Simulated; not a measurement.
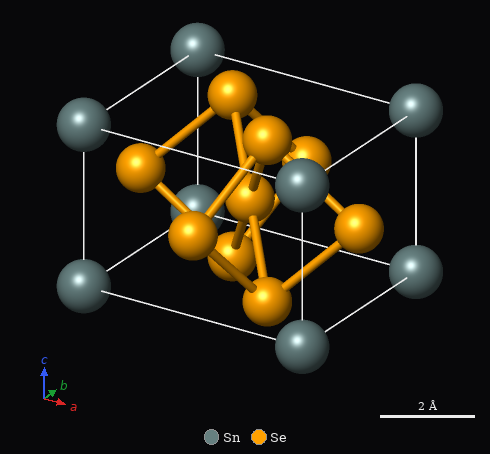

We look at a ball-and-stick model of the crystal slightly off an axis. The conventional unit cell is drawn as a box. Cell: a = 7.22 Å, b = 7.22 Å, c = 3.55 Å, α = 90.00°, β = 90.00°, γ = 120.00°.

Its origin is a structure type filled with these elements by a generator (whether the compound takes this form wasn't checked). Earlier steps of the study, as a rule a relaxation of our own, may have changed the cell and positions, so they can lie some per cent off the listed ones. A calculation with the program used it as input.

### Notes on the structure:

The solid is SnSe5. The symmetry is that of P6/mmm (No. 191), on a primitive hexagonal lattice. The structure is of the kind named CaCu₅ type. Atoms per cell: 6 (1 Sn, 5 Se). Counting atoms within bonding range gives coordination numbers of Se 4 to 6 (mean 4.8).

The numbers come from DFT PBE, scalar-relativistic, plane waves, PAW, using a basis cut at 420 eV, a 6×6×10 sampling of the Brillouin zone, Gaussian smearing of 0.1 eV, no spin polarisation.

### Does it come out as a metal, or with a gap?

No gap: in this calculation bands cross the Fermi level.

### State the Bader charges by element.

Sn +0.56 e; Se -0.21 to +0.04 e.

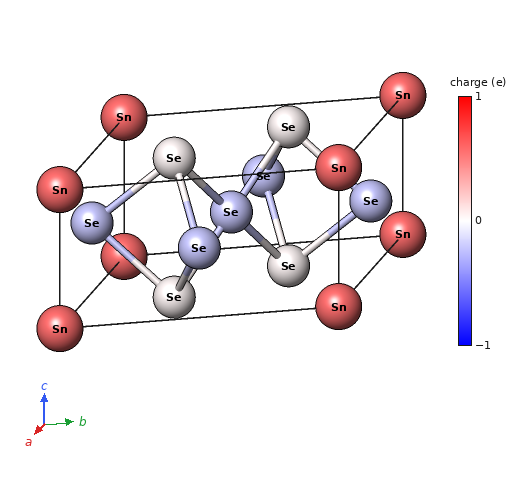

The atoms coloured by those charges. The run's cell of 6 atoms is drawn.

### Does the calculation find this structure at rest?

Yes. All forces vanish to within 0.01 eV/Å. The pressure is 0.0 GPa, close to zero.

Time and hardware: the PBE single point behind this (6 atoms in its input) took 93 s of wall time on one thread of Intel Xeon Platinum 8488C (Sapphire Rapids), with a peak memory of 0.97 GiB. Launch command: `dft run input.yaml --threads 1 --pin off --max-ram 2560MiB --backend cpu --events-out ev --progress --plain --runs-dir out`. The host was shared, and the program was a development build.
